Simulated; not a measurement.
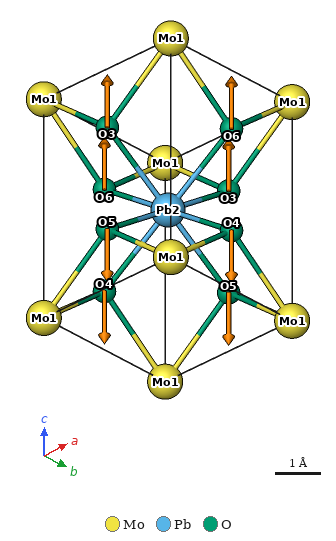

A relaxation of solid MoPbO4 (built on the NaHoF4-123 type type). The starting structure is drawn; orange arrows show the displacements (the part carried along by the change of the cell is left out), 5 times their true length.

The picture is a ball-and-stick view of the cell of the calculation, seen from a free direction.

Method: DFT, PBEsol, plane waves, PAW. (plane-wave cutoff 420 eV; k-point mesh 6 × 6 × 4; occupations fermi dirac; smearing width 0.03 eV; no spin polarisation; cell and atoms relaxed; force threshold 0.01 eV/Å; at most 120 steps)

What did the optimiser do to the structure, and how much energy did it gain?

Answer. The energy falls by 872 meV per atom in 7 accepted moves (10 points after the start). Largest force component: 2.7 eV/Å at the start, 0.00014 eV/Å at the end. The pressure goes from −32.00 to −0.03 GPa. The line search rejected the trial step at point 3 of the run, counted from 0. At 2 points the geometry stayed and the basis and grid were re-selected for the new cell (energy shift of 4.0 meV per atom at most each time). The largest moves relative to the cell, 0.28 Å, are those of O3, O4, O5 and O6. O4 goes along −c. Pb and Mo stay in place. Cell: a = b 3.962 → 3.547 Å (−10.5 %), c 5.701 → 5.311 Å (−6.8 %). Volume −25.3 %. Near-neighbour distances that change, for instance: Mo1–O3 2.499 → 2.109 Å, Pb2–O3 2.384 → 2.332 Å. Among the angles between lasting bonds that change: Pb2–O6–Pb2 112.4° → 99.0°, Mo1–O6–Mo1 104.9° → 114.5°. The space group stays P4/mmm (No. 123).

The PBEsol relaxation behind this (6 atoms in its input) took 8.9 s of wall time on 2 threads of AMD EPYC 9R45 (Zen 5), with a peak memory of 0.47 GiB. Launch command: `dft run input.yaml --threads 2 --pin off --max-ram 2211MiB --backend cpu --events-out ev --progress --plain --runs-dir out`. The host was shared with other jobs. The program was a development build.
